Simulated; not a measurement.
## Electronic structure of MoS in real space

The calculation's input:

```
crystal:
  lattice:
    - [0.0, 2.5528151811, 2.552815181]
    - [5.0899026949, 2.5528151811, 2.552815181]
    - [5.0899026949, 5.1056303621, -1.0e-10]
  atoms:
    - { symbol: Mo, position: [0.5, 0.5, 0.0], spin: 2.2 }
    - { symbol: S, position: [0.0, 0.0, 0.0] }
    - { symbol: Mo, position: [0.5, 0.5, 0.5], spin: -2.2 }
    - { symbol: S, position: [0.0235034641, 0.0235034641, 0.4764965359] }
basis:
  ecutwfc: 500
  ecutrho_ratio: 4
kpoints:
  mp_grid: { grid: [12, 12, 6] }
hamiltonian:
  xc: r2scan
scf:
  occupations: { method: gaussian, width: 0.05 }
output:
  forces: true
  stress: true
  eigenvalues: true
  populations: true
  write_density: true
  write_potential: true
  elf: true
  volumetric_format: npy
magnetization:
  spin_polarized: true
checkpoint:
  read: start.run
  write: ck
  compress: false
  write_wavefunctions: false
  write_every: 100000
```

Command:

```sh
dft run input.yaml --threads 2 --pin off --max-ram 2662MiB --backend cpu --events-out ev --progress --plain --runs-dir out
```

Below, planes, directions and counts refer to the conventional cell (a = 5.09 Å, b = 5.11 Å, c = 5.11 Å, α = 90.00°, β = 90.00°, γ = 90.00°).

Space group Amm2; started from the rocksalt prototype, which need not be the ambient phase; changed on purpose from its base cell (atom 4 (S) moved 0.12 A along z); not relaxed (largest force 0.5 eV/Å); spin-polarised.

Computed with an electronic-structure code, DFT r2SCAN, scalar-relativistic, plane waves, PAW.

In a PAW calculation such maps are meaningful between the atoms, not at the nuclei.

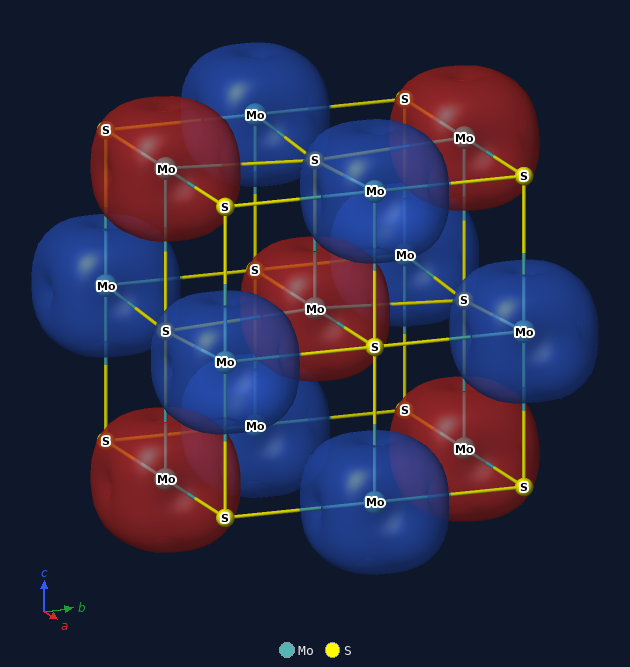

Figure 1. Isosurfaces of the magnetisation density (up minus down) at +0.1 (red) and −0.1 e/Å³ (blue), seen at an oblique angle. Sticks mark near contacts.

Describe the spin distribution.

The largest spin moments sit on Mo: +1.9 μB (×2) and −2.0 μB (×2) in one cell of 8 atoms: ferrimagnetic (opposed moments on unlike sites) in this solution. The cell of the calculation (4 atoms) carries 0.0 μB of net spin moment.

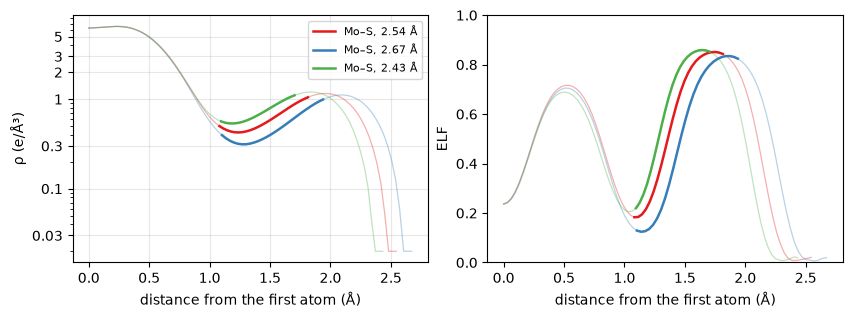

Figure 2. Valence electron density and ELF along straight lines between neighbouring atoms. Thin, pale parts lie inside the atomic spheres.

Compare the contacts.

Mo–S (2.54 Å): the density is about 0.43 e/Å³ at the midpoint; the ELF peaks at about 0.85 in the valence shell of S, 0.8 Å from its nucleus, and is about 0.35 at the midpoint.
Mo–S (2.67 Å): the density is about 0.32 e/Å³ at the midpoint; the ELF peaks at about 0.85 in the valence shell of S, 0.8 Å from its nucleus, and is about 0.25 at the midpoint.
Mo–S (2.43 Å): ρ is about 0.54 e/Å³ halfway; the ELF peaks at about 0.85 in the valence shell of S, 0.8 Å from its nucleus, and is about 0.35 at the midpoint.

Does the calculation give a band gap?

It has no gap at the Fermi level in this calculation; for some compounds with open d or f shells that is a failure of the functional, or of the magnetic order tried, and not a property.

The r2SCAN single point behind this (4 atoms in its input) needed 88 s (wall time) on 2 threads of Arm Neoverse V2, with a peak memory of 0.97 GiB. The host was shared, so the time is rough. The program was a development build.
